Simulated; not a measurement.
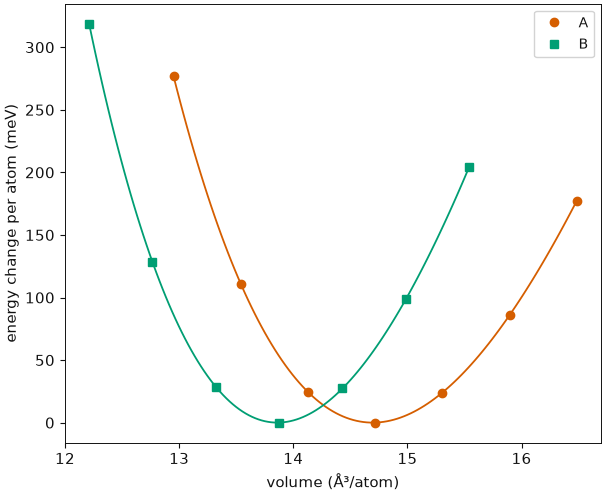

The figure compares two calculations of the energy against volume, each curve from its own zero. The first is for Ir, space group P6_3/mmc (No. 194).

The cell holds 4 atoms.

Calculation: plane-wave DFT, scalar-relativistic PAW made under PBE with cores redone for the functional, no dispersion; the given relaxed cell is scaled uniformly, energy at zero smearing counts from the unscaled cell, pressure at the given Fermi-Dirac smearing is positive in compression. Level: RPBE, no spin polarisation.

wave cutoff 420 eV; smearing width 0.1 eV; k mesh 15×15×4.

In the second, the level changes from RPBE to LDA, each curve being scaled from that level's own relaxed cell.

Q: Which of A and B is the second calculation, and what did the change do?

A: B. The equilibrium volume falls from 14.70 to 13.86 Å³/atom (−5.7 %) and the bulk modulus rises from 330 to 404 GPa (+22 %). As usual, the local density approximation binds more tightly than this gradient-corrected functional.

V0 and the bulk modulus come from third-order Birch–Murnaghan fits.

Timing: 14 timed runs behind this (inputs of 4 atoms) took 2.9 to 5.2 s of wall time each (median 3.6 s), on 2 threads (processor not recorded). The program was a development build.
